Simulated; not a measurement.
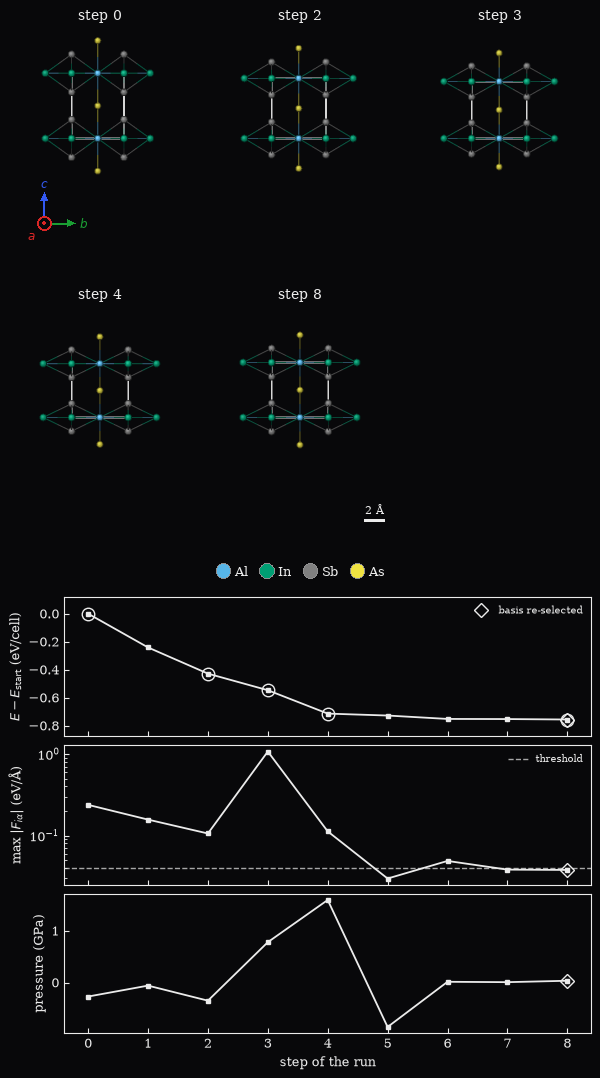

Frames of a relaxation of solid AlIn2Sb2As (a generated structure, set up in P4/mmm) (coarse preliminary run), marked on the history of the run. The picture is a ball-and-stick view of the cell of the calculation, seen along the a axis.

Theory: DFT PBE, scalar-relativistic, plane waves, PAW. (plane-wave cutoff 420 eV; k-point mesh 4 × 4 × 4; occupations gaussian; smearing width 0.1 eV; no spin polarisation; cell and atoms relaxed; force threshold 0.04 eV/Å; at most 70 steps)

Describe the path.

The energy falls by 0.756 eV per cell of the calculation in 7 accepted moves (8 points after the start). The largest force component goes from 0.24 to 0.038 eV/Å. Pressure: −0.27 GPa at the start and 0.03 GPa at the end. At 1 point the geometry stayed and the basis and grid were re-selected for the new cell (energy shift of 3.2 meV per cell of the calculation at most each time). The largest moves relative to the cell, 0.19 Å, are those of Sb atoms. As and Al and In stay in place. Cell: a = b 5.261 → 5.705 Å (+8.4 %), c 6.549 → 5.517 Å (−15.7 %). Volume −0.9 %. Near-neighbour distances that change, for instance: Sb–Sb 3.795 → 2.822 Å, Al–As 3.274 → 2.759 Å, Al–In 2.630 → 2.852 Å, In–Sb 3.243 → 3.182 Å. Bond angles that change, for instance: In–Sb–In 108.4° → 127.4°, Sb–In–Sb 108.4° → 127.4°, In–Sb–Sb 125.8° → 116.3°. The space group stays P4/mmm (No. 123). From step 0 to 2: Sb atoms move most (0.11 Å), volume −0.8 %, energy −0.428 eV per cell of the calculation. From step 2 to 3: volume −2.1 %, energy −0.119 eV per cell of the calculation. From step 3 to 4: Sb atoms move most (0.08 Å), volume −0.7 %, energy −0.167 eV per cell of the calculation. From step 4 to 8: volume +2.9 %, energy −42.2 meV per cell of the calculation.

```csv
step,"E − E(0), meV/atom","largest force component, eV/Å","pressure, GPa","volume, Å³/atom",note
0,0.00,0.2380,-0.27,30.207,
1,-40.20,0.1570,-0.06,29.813,
2,-71.39,0.1060,-0.35,29.957,
3,-91.15,1.0732,0.78,29.317,
4,-119.00,0.1125,1.59,29.097,
5,-121.30,0.0297,-0.86,30.392,
6,-125.35,0.0488,0.01,29.986,
7,-125.50,0.0382,0.01,29.928,
8,-126.04,0.0378,0.03,29.928,"same geometry, new basis"
```

The PBE cell relaxation behind this (6 atoms in its input) took 81 s on one thread of Arm Neoverse V2, with a peak memory of 0.5 GiB. Launch command: `dft run input.yaml --threads 1 --pin off --max-ram 2560MiB --backend cpu --events-out ev --progress --plain --runs-dir out`. The host was shared, and the program was a development build.
